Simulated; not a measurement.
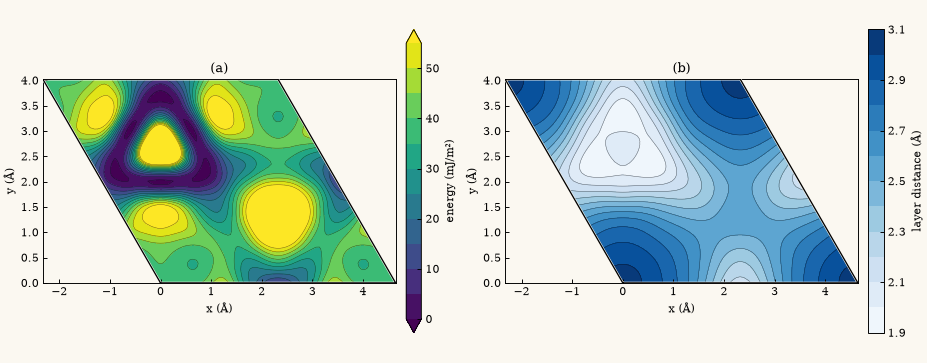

A bilayer of two InSb sheets of the honeycomb type, the upper one turned by 180 degrees about the normal (4 atoms in the cell). The upper layer of a bilayer is slid over the lower one; relaxed at each slide: the heights of all atoms; the origin of the map has Sb4 above In1. Places are given modulo a cell vector. The map is drawn in real space over the plane of the slide. Grid: 9 × 9 points; 19 points were computed and 62 follow by symmetry. All energies are given in mJ/m² relative to the lowest grid point. All numbers below come from DFT PBE+D3(BJ), scalar-relativistic, plane waves, PAW. Settings: cutoff 420 eV, k-mesh 6×6×1, gaussian smearing 0.05 eV, no spin polarisation.

Panel (a) is the energy and panel (b) the computed layer distance on the same grid.

The picture shows filled contours, the outline of one cell of the plane, one colour for all values above the top of the scale. Between grid points the surface is interpolated.

> How does the layer distance vary over the map, and what is it at the lowest grid point?

It runs from 1.97 Å at (2/9, 5/9) of the cell vectors to 3.03 Å at (0/9, 0/9) of the cell vectors. At the lowest grid point, (1/9, 5/9) of the cell vectors, it is 1.98 Å.

```tsv
second ↓, first →	0/9	1/9	2/9	3/9	4/9	5/9	6/9	7/9	8/9
8/9	2.97	2.88	2.65	2.22	1.98	2.22	2.65	2.88	2.97
7/9	2.82	2.65	2.20	1.97	1.97	2.20	2.65	2.82	2.87
6/9	2.55	2.22	1.97	2.06	1.97	2.22	2.55	2.70	2.70
5/9	2.22	1.98	1.97	1.97	1.98	2.22	2.47	2.58	2.47
4/9	2.22	2.22	2.20	2.22	2.22	2.31	2.49	2.49	2.31
3/9	2.55	2.65	2.65	2.55	2.47	2.49	2.56	2.49	2.47
2/9	2.82	2.88	2.82	2.70	2.58	2.49	2.49	2.58	2.70
1/9	2.97	2.97	2.87	2.70	2.47	2.31	2.47	2.70	2.87
0/9	3.03	2.97	2.82	2.55	2.22	2.22	2.55	2.82	2.97
```

PAW datasets: the set soft_1.

The run behind this (4 atoms in its input) took 25 min of wall time on one thread of Arm Neoverse V2. Launch command: `dft run input.yaml --threads 1 --pin off --max-ram 3072MiB --backend cpu --events-out ev --progress --plain --runs-dir out`. The host was shared with other jobs. The program was a development build.
